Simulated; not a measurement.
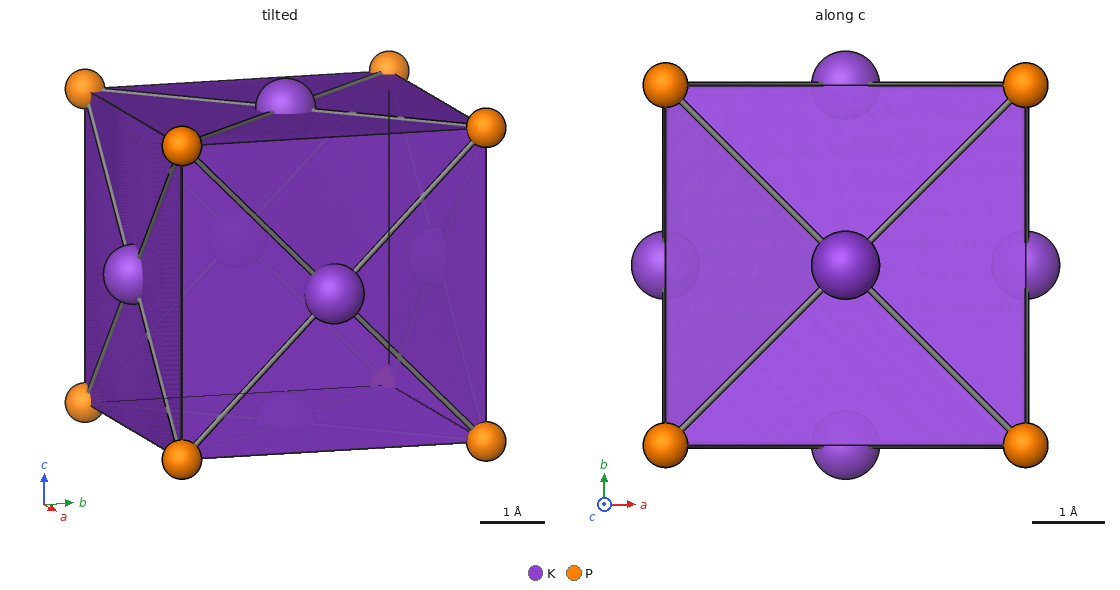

We look at a polyhedral model of the crystal slightly off an axis and along the c axis. One conventional unit cell is framed, with atoms on its boundary repeated.

K3P, space group Pm-3m (No. 221), a = 5.03 Å, b = 5.03 Å, c = 5.03 Å, α = 90.00°, β = 90.00°, γ = 90.00°.

Computational set-up: DFT, r2SCAN+rVV10, plane waves, PAW, wavefunction cutoff 500 eV, a 6×6×6 sampling of the Brillouin zone, Fermi-Dirac smearing of 0.03 eV, no spin polarisation.

### Does it come out as a metal, or with a gap?

No gap: in this calculation bands cross the Fermi level.

### What is the pressure at this volume?

The computed pressure is 0.0 GPa, close to zero.

The structure was taken from a structure type filled with these elements by a generator (whether the compound takes this form wasn't checked). Earlier steps of the study may have refined or changed the cell and positions. A calculation with the program used it as input.

Cost: the r2SCAN+rVV10 single point behind this (4 atoms in its input) took 8.7 s of wall time on 2 threads of AMD EPYC 7R13 (Zen 3), with a peak memory of 0.83 GiB. The host was shared, and the program was a development build.
